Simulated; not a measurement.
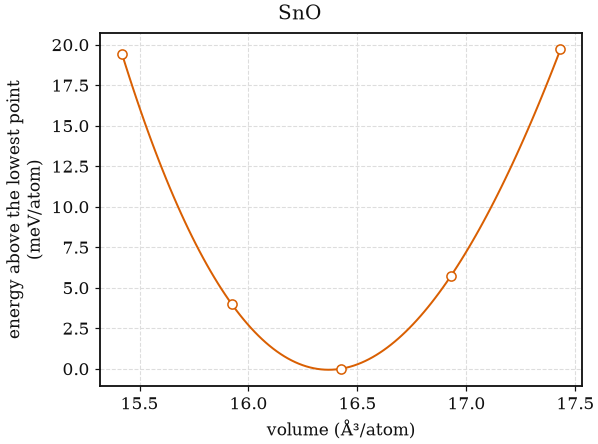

The figure shows the energy above the lowest point against volume for SnO, space group Fm-3m (No. 225) (one of a set of cubic test structures, which need not be the stable phase).

Method: equation of state of a cubic crystal from periodic Kohn-Sham density functional theory without spin, third-order Birch-Murnaghan fit to the free energies; pressure corrected for the finite basis (development build). Level: r2SCAN.

- structure type: rock salt
- atoms in cell: 2
- space group number: 225
- lattice centring: face-centred primitive
- k mesh: 12×12×12
- occupation method: Fermi–Dirac
- occupation width: 0.1 eV
- wave cutoff: 1050 eV
- datasets: hand-made PAW
- density tolerance: 1e−09 eV
- bands: 18
- density cutoff ratio: 5
- search for lower states: default
- xc grid level: 2

From this curve and the settings, what does the calculation give for the pressure at the same points?

The pressure falls from 6.9 GPa at volume 15.42 Å³/atom to −5.6 GPa at 17.43 Å³/atom, and changes sign near 16.37 Å³/atom.

```
volume (Å³/atom)  pressure (GPa)
           15.42             6.9
           15.92             3.0
           16.43            -0.4
           16.93            -3.2
           17.43            -5.6
```

Limits of the calculation: cubic model structure, not the ambient form.
